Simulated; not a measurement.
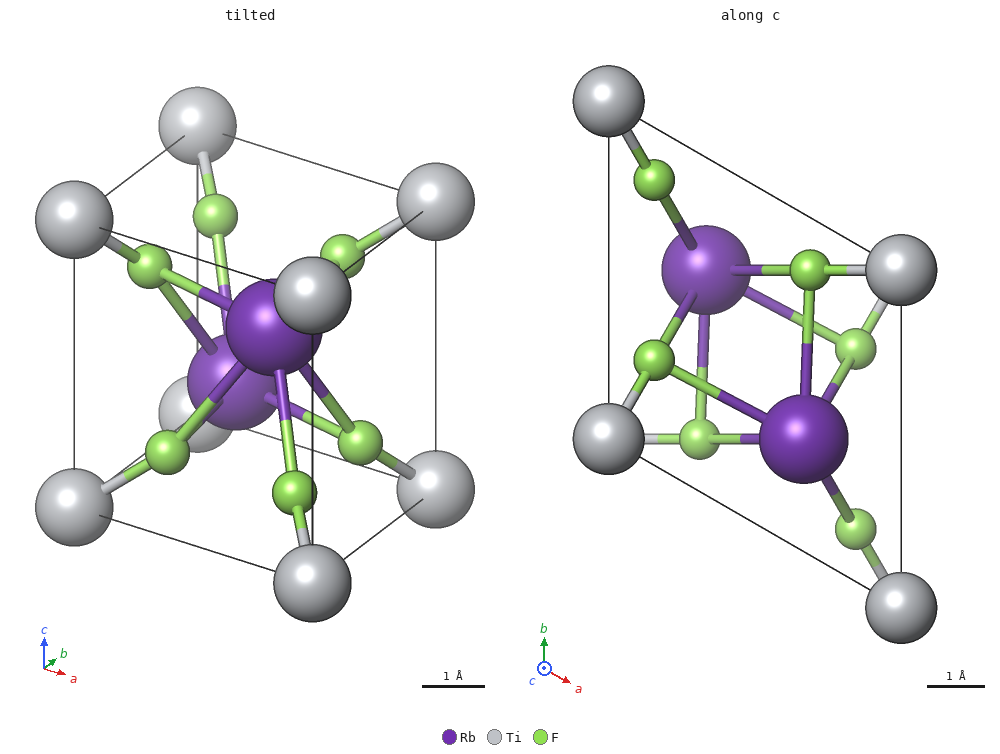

The crystal in a ball-and-stick representation, seen slightly off an axis and along the c axis. The conventional unit cell is outlined; an atom on or near a face, edge or corner is repeated at each equivalent position. Cell: a = 5.95 Å, b = 5.95 Å, c = 4.84 Å, α = 90.00°, β = 90.00°, γ = 120.00°.

The structure is a generated cell, made by putting these elements into a known structure type (the compound may or may not exist in this form); no relaxation was done. It was run through an electronic-structure code as a DFT input.

**Summary of the structure:**

It has the composition Rb₂TiF₆. Space group: P-3m1 (No. 164). Lattice: primitive hexagonal. One cell contains 2 Rb, 1 Ti, 6 F, 9 atoms in all. Each Rb atom is coordinated by twelve F in a distorted anticuboctahedral arrangement at about 2.9 to 3.2 Å. Each Ti atom is coordinated by six F in an octahedral arrangement at about 1.9 Å. About every F there are four Rb and one Ti in a distorted square pyramidal arrangement (about 2.9 to 3.2 Å to Rb, 1.9 Å to Ti). With all bonds counted the structure is a three-dimensional framework. Leaving out the bonds to Rb, what remains is separate TiF6 groups.

Computational set-up: DFT, PAW plane waves, PBE, a 420 eV plane-wave basis, k-points about 0.26 Å⁻¹ apart, Fermi-Dirac smearing of 0.1 eV, no spin polarisation.

**Is it conducting or gapped at this level?**

An insulator at this level, with a gap of 4.54 eV on the k-mesh.

**What are the atomic charges by Bader's partition?**

Rb +0.91 e; Ti +2.43 e; F -0.71 e.

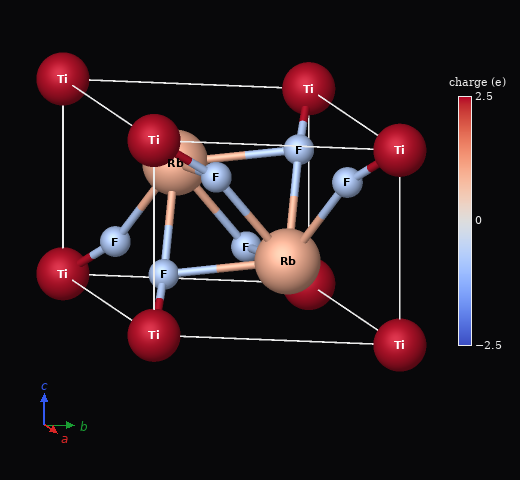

The atoms coloured by those charges. The run's cell of 9 atoms is drawn, so axes and origin can differ from the first picture.

**Is this an equilibrium geometry for the method given?**

No. The largest force is 0.86 eV/Å, on F. The pressure is -1.7 GPa, so the cell would contract.

Timing: the run behind this (9 atoms in its input) took 74 s (wall time) on one thread (processor not recorded). The program was a development build.
